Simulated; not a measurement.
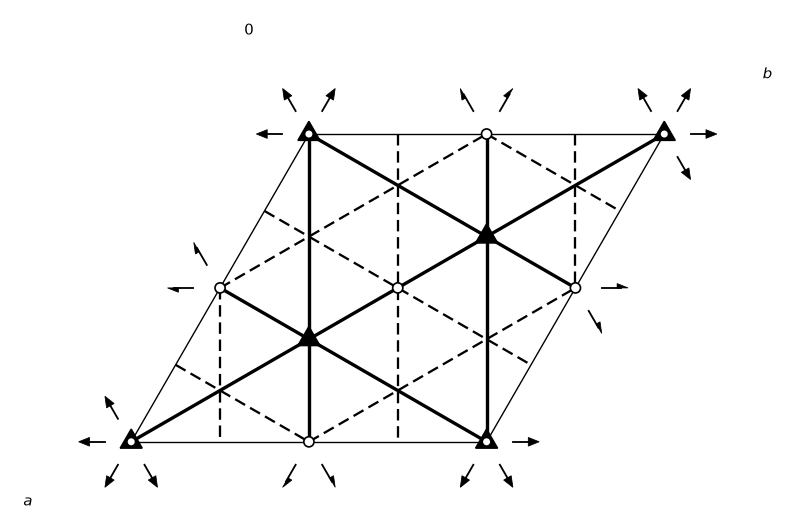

Symmetry elements of a space group, projected down c, computed from the operations of a computed or model structure of composition SnCl2, which need not be its known form.

Graphical symbols as in the International Tables (origin upper left, heights as fractions; handed screw axes are marked by their printed symbols).

### Which space group is it?

No. 164, P-3m1; primitive trigonal (hexagonal lattice), point group -3m, 12 general positions a cell.

### List the elements shown.

−3 axes along c at (0, 0); 3 axes along c at (1/3, 2/3), (2/3, 1/3); inversion centres at (0, 0), (0, 1/2), (1/2, 0), (1/2, 1/2); mirror planes holding c and [1 2 0] or [2 1 0] or [−1 1 0]; in-plane glide planes holding c and [1 2 0] or [2 1 0] or [−1 1 0]; 2 axes along [1 1 0] at height 0; 2 axes along a at height 0; 2 axes along b at height 0; 2₁ axes along [1 1 0] at height 0; 2₁ axes along a at height 0; 2₁ axes along b at height 0. Heights repeat every half period; positions are (a, b) fractions, modulo 1.

The PBE single point behind this (3 atoms in its input) took 1.8 s of wall time on 4 threads (processor not recorded). Command: `dft run input.yaml --threads 4 --pin off --max-ram 3686MiB --backend cpu --events-out ev --progress --plain --runs-dir out`. The program was a development build.
